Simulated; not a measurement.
## IrO$_{2}$: band-structure calculation (part 1 of 2)

- system: IrO$_{2}$ (P4₂/mnm, 6 atoms in the cell)
- method: DFT with LDA, PAW plane waves, spin–orbit coupling, Ueff = 2.72 eV on Ir d

The structure is a generated one, with these elements put on the sites of a known structure type; it need not be a known phase. Figures and captions count atoms from 1; the log counts them from 0 in places.

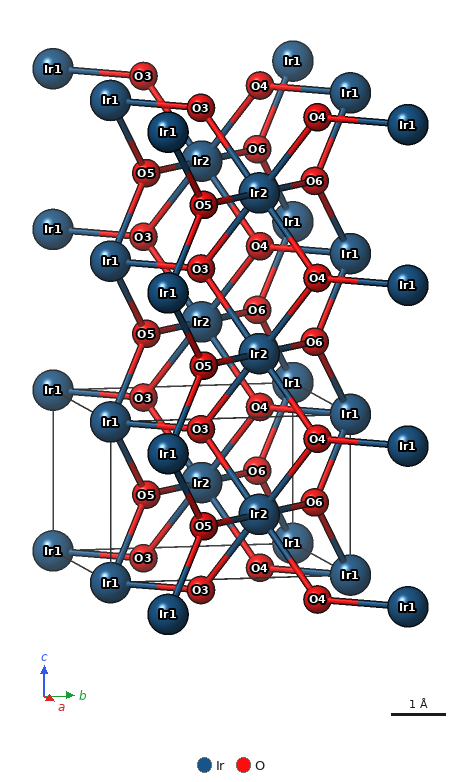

*The structure as given in the input (ball-and-stick view of the cell of the calculation, repeated 2 × 1 × 3, seen slightly off an axis; atoms are numbered from 1 in the order of the input).*

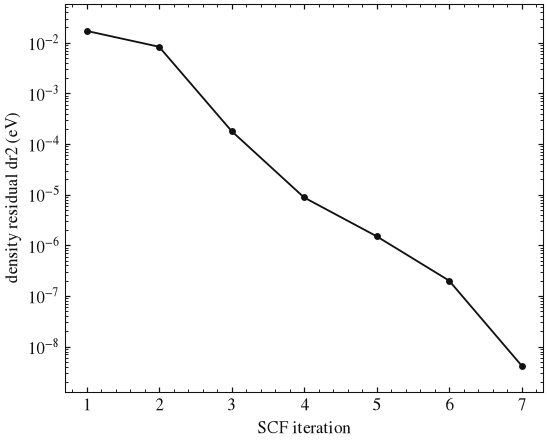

*Convergence of the self-consistent field: density residual dr2 against the SCF iteration.*

The residual falls at every step.

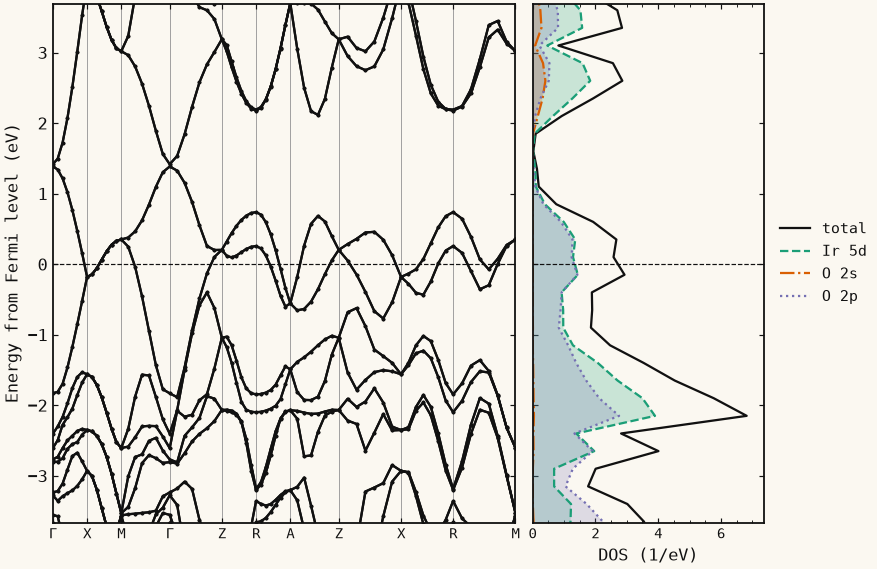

*Band structure along Γ–X–M–Γ–Z–R–A–Z–X–R–M and density of states (projected on Löwdin-orthogonalised atomic shells), with energies from the Fermi level.*

Bands cross the Fermi level: a metal at this level of theory.

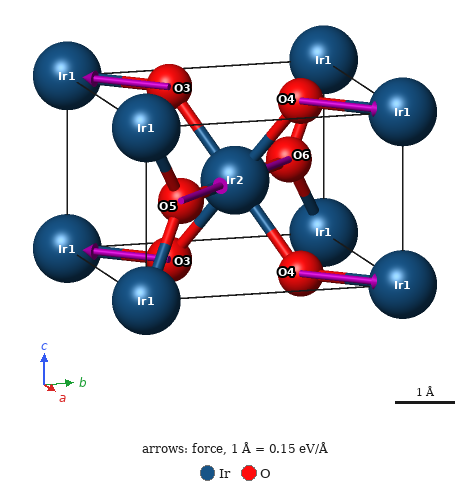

*Forces on the atoms as pink arrows (ball-and-stick view of the cell of the calculation, seen slightly off an axis; atoms are numbered from 1 in the order of the input).*

The largest act on all 4 O atoms (0.25 eV/Å). The geometry is not a stationary point of this energy.

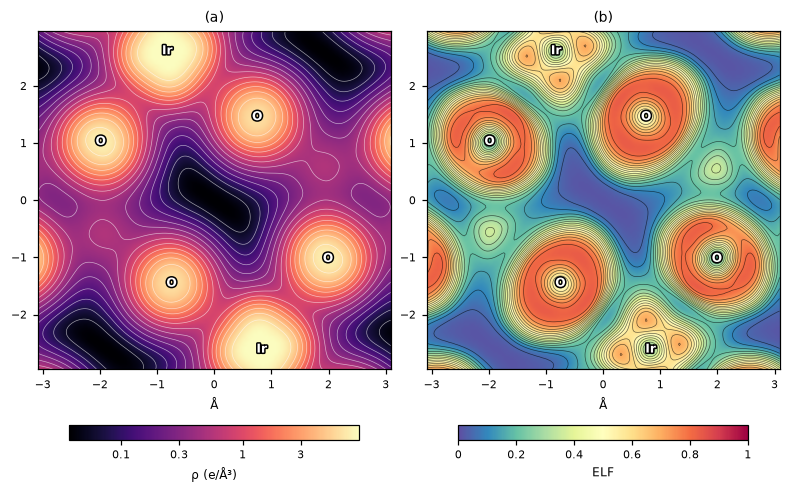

*(a) valence electron density; (b) ELF on the (111) plane of the conventional cell.*

The plane passes through Ir and O nuclei. Ir–O (1.97 Å): the density is about 0.95 e/Å³ at the midpoint; the ELF is about 0.20 at the midpoint (a polar contact without a shared pair, in a metal). Away from the nuclei the density in this plane falls to 0.04 e/Å³ at its lowest. The strong features right at Ir lie inside the PAW spheres (semicore, d or f shells) and say nothing about bonding. The plotted fields are those of the smooth pseudo-waves, so they aren't physical inside the PAW spheres.

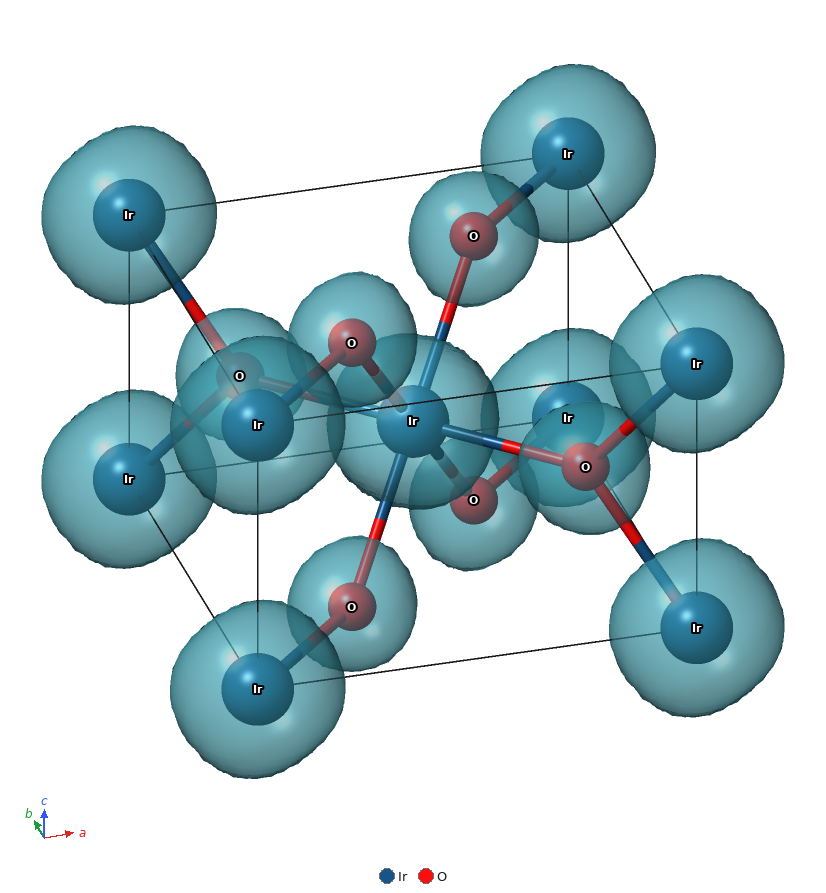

*Isosurface of the valence pseudo-density at 1.5 e/Å³ (cyan), seen at an oblique angle. Sticks mark near contacts. The outline is the cell set on symmetry axes.*

At this value the density breaks into separate islands; it holds about 65 % of the electrons treated as valence (semicore included). It is pinched off along the Ir–O (1.97 Å) contacts. On the grid the lowest density along these lines, outside the cores, is 0.92 e/Å³ (Ir–O, 1.97 Å).

These pictures come from the run below.

**Input file**
```yaml
crystal:
  lattice:
    - [4.57646709, 0.0, 0.0]
    - [0.0, 4.57646709, 0.0]
    - [0.0, 0.0, 3.00834831]
  atoms:
    - { symbol: Ir, position: [0.0, 0.0, 0.0] }
    - { symbol: Ir, position: [0.5, 0.5, 0.5] }
    - { symbol: O, position: [0.304, 0.304, 0.0] }
    - { symbol: O, position: [0.696, 0.696, 0.0] }
    - { symbol: O, position: [0.804, 0.196, 0.5] }
    - { symbol: O, position: [0.196, 0.804, 0.5] }
kpoints:
  mp_grid: { grid: [4, 4, 6], shift: [0, 0, 0] }
  band_path:
    path:
      - [0.0, 0.0, 0.0]
      - [0.0, 0.5, 0.0]
      - [0.5, 0.5, 0.0]
      - [0.0, 0.0, 0.0]
      - [0.0, 0.0, 0.5]
      - [0.0, 0.5, 0.5]
      - [0.5, 0.5, 0.5]
      - [0.0, 0.0, 0.5]
      - [0.0, 0.5, 0.0]
      - [0.0, 0.5, 0.5]
      - [0.5, 0.5, 0.0]
    npoints: 7
magnetization:
  noncollinear: true
  spin_orbit: true
scf:
  occupations: { method: fermi_dirac }
  lower_state_search: "off"
  max_iter: 200
hamiltonian:
  pseudopotentials: { kind: paw_fr }
  xc: lda
  hubbard:
    projectors: all-electron-ortho-atomic
    sites: [{ species: Ir, l: d, u_eff: 2.72 }]
basis:
  ecutwfc: 420
  fft_grid_basis: typed
output:
  forces: true
  stress: true
  eigenvalues: true
  bader: true
  populations: true
  elf: true
  write_potential: true
  volumetric_format: npy
  dos:
    e_range: [-12, 8]
    de: 0.05
    projected: { site_lists: { Ir: [Ir], O: [O] } }
    method: { smearing: { sigma: 0.1, scheme: gaussian } }
  write_density: true
checkpoint:
  read: saved_state
```

Run as:
```bash
dft run input.yaml --threads 2 --pin off --max-ram 5120MiB --backend cpu --events-out ev --progress --plain --runs-dir out
```

**What the program printed**
```
Ir: projections on atomic orbitals take those of the free atom [Kr 4d10 4f14] 5s2 5p6 5d7 6s2, of charge +0.00 (hamiltonian.pseudopotentials.projection_atoms); the dataset's partial waves leave at most 4.2e-6 of an orbital's norm unspanned inside its sphere
O: projections on atomic orbitals take those of the free atom [He] 2s2 2p4, of charge +0.00 (hamiltonian.pseudopotentials.projection_atoms); the dataset's partial waves leave at most 1.5e-11 of an orbital's norm unspanned inside its sphere
Engine: dft, x86_64-unknown-linux-gnu
Pseudopotentials: kind: paw_fr
Pseudopotential: Ir, paw_fr, valence charge 17, recommended cutoff 420 eV (normal), Ir.paw#standard-fr
Pseudopotential: O, paw_fr, valence charge 6, recommended cutoff 420 eV (normal), O.paw#standard-fr
Functional definition: SPW92
  exchange = slater_x
  correlation = pw_c
non-collinear run that drives no moment, with spin-orbit: no starting moment large enough to seed its density (crystal.atoms[].spin), no starting occupations that ask for one, no magnetisation constraint and no magnetic field, so the semilocal B_xc is pinned to zero
Crystal: 6 atoms, lattice volume = 63.007 Å³
Basis set: ecut = 420 eV, 1219 PW (Γ)
Bands: 70, of which v1, the nominal top of the filled ones, is band 58 counted from 1 (57 counted from 0)
Symmetry: 16 space group operations + 16 with time reversal
Magnetic group: BNS 136.496 (UNI 1156), of the structure as read, at distance tolerance 4.0e-5 Å
k-points: 24 of 96
Projection manifold: j_resolved (fully-relativistic pseudo-atomic orbitals)
Non-local potential: Ir, projectors of the file, l = 0: 3, l = 1: 4, l = 2: 4, l = 3: 2
Non-local potential: O, projectors of the file, l = 0: 2, l = 1: 4, l = 2: 2
PAW form: soft (Blöchl's): semilocal exchange-correlation on the pseudo side does not see the compensation charge
PAW frozen core: Ir, regenerated for the run's functional, and the local potential with it (the file was generated under x = pbe(κ = 0.804, μ = 0.2195149727645171), c = pbe(β = 0.06672455060314922))
PAW frozen core: O, regenerated for the run's functional, and the local potential with it (the file was generated under x = pbe(κ = 0.804, μ = 0.2195149727645171), c = pbe(β = 0.06672455060314922))
PAW one-centre angular grid: Ir, 590 points (default); XC on 64 Gauss nodes
PAW one-centre angular grid: O, 110 points (default); XC on 64 Gauss nodes
Initial density: read from a saved state, or passed on in memory by an earlier SCF of this step, an earlier step, the calling program or the single point that the run made first
Initial wavefunctions: pseudopotential atomic-orbital guess
Functional: x = slater, c = lda
iter 1 solved again at ethr=2.95e-5 eV; its pass at ethr=3.10e-3 eV (dr2=1.71e-2 eV) is discarded
```

Timing: the run behind this (6 atoms in its input) took 33 s of wall time on 2 threads of AMD EPYC 9R45 (Zen 5), with a peak memory of 1 GiB. The host was shared, so the time is rough. The program was a development build.
